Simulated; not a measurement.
System: ThAs, space group Fm-3m (No. 225) (cell built by us, not taken from a database).

Structure:
```xyz
2
Lattice="0.0000 2.9726 2.9726 2.9726 0.0000 2.9726 2.9726 2.9726 0.0000" Properties=species:S:1:pos:R:3 pbc="T T T"
Th    2.9726    2.9726    2.9726
As    0.0000    0.0000    0.0000
```

Calculation: plane-wave density functional theory, PAW datasets, Gaussian smearing 0.05 eV: equation of state, the given zero-pressure cell scaled in volume with shape and atoms relaxed (as far as symmetry leaves them free). Level: revPBE with D4, no spin polarisation. The state reached is without moments.

| setting | value |
| --- | --- |
| exact exchange fraction | 0 |
| fraction rule | fixed |
| exchange screening | 0 1/Å |
| wave cutoff | 420 eV |
| k mesh | 8×8×8 |

V(given) is 26.27 Å³/atom.

What does the calculation give for the energy above the given cell and pressure against V/V(given)? The V/V(given) takes the values 0.96, 0.98, 1.00, 1.02, 1.04.

The energy above the given cell is 15.15 meV/atom at V/V(given) 0.96 and 13.08 meV/atom at 1.04; the lowest computed point is at V/V(given) 1.00 (0.00 meV/atom), and no other minimum shows among the points. The pressure falls from 4.78 GPa at V/V(given) 0.96 to −3.85 GPa at 1.04, and changes sign near 1.00. The bulk modulus is 107 GPa. The bulk modulus pressure slope is 4.42.

```
V/V(given)  energy above the given cell (meV/atom)  pressure (GPa)
      0.96                                   15.15            4.78
      0.98                                    3.66            2.26
      1.00                                    0.00            0.00
      1.02                                    3.39           -2.03
      1.04                                   13.08           -3.85
```

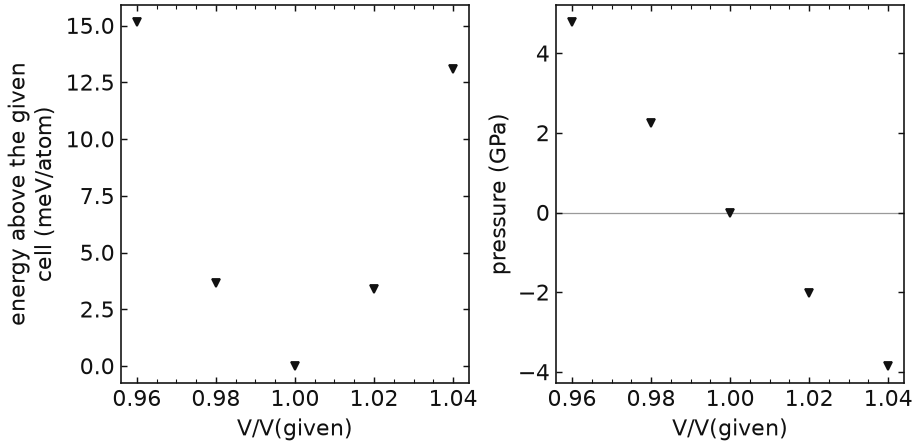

Limits of the calculation: no spin-orbit coupling, which matters for these elements.

Run times: 5 of the runs behind this (inputs of 2 atoms) took 0.58 to 0.6 s of wall time each (median 0.59 s), on 4 threads of Arm Neoverse V2. Launch command: `dft run input.yaml --threads 4 --pin off --max-ram 6144MiB --backend cpu --events-out ev --progress --plain --runs-dir out`. The hosts were shared, and the program was a development build.
